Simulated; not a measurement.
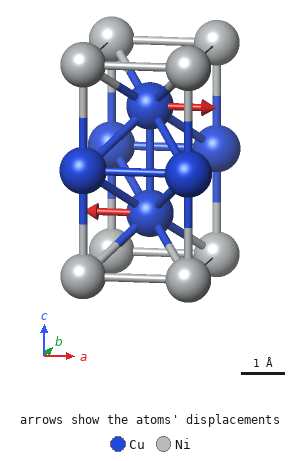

The lowest optical mode of crystalline Cu3Ni (a generated structure), space group Pmmm (No. 47), at the zone centre. Displacements are drawn as red arrows; their common scale and sign are arbitrary. A ball-and-stick model of the cell of the calculation, seen slightly off an axis.

The calculation used an electronic-structure code, DFT PBE, scalar-relativistic, plane waves, PAW. Set-up: plane-wave cutoff 420 eV; k-point mesh 20 × 14 × 10; occupations fermi dirac; smearing width 0.15 eV; no spin polarisation.

The frequencies depend somewhat on the k-mesh and the smearing.

**Is the structure stable against all modes at this point?**

Yes: this softest mode has a real frequency, and so have all others here. That speaks for this wave vector alone: the rest of the zone isn't judged here. This is the B₂g mode at 125 cm⁻¹, the lowest optical level, Raman-active by symmetry. The Cu (1c) and Ni atoms stay at rest; all motion is along a; atoms of one kind move against one another, with no net shift of their sublattice.

Cost: the PBE phonon run behind this needed 17 min of wall time on one thread of AMD EPYC 9R45 (Zen 5), with a peak memory of 1.5 GiB. Launch command: `dft run input.yaml --threads 1 --pin off --max-ram 2560MiB --backend cpu --events-out ev --progress --plain --runs-dir out`. The host was shared, so the time is rough. The program was a development build.
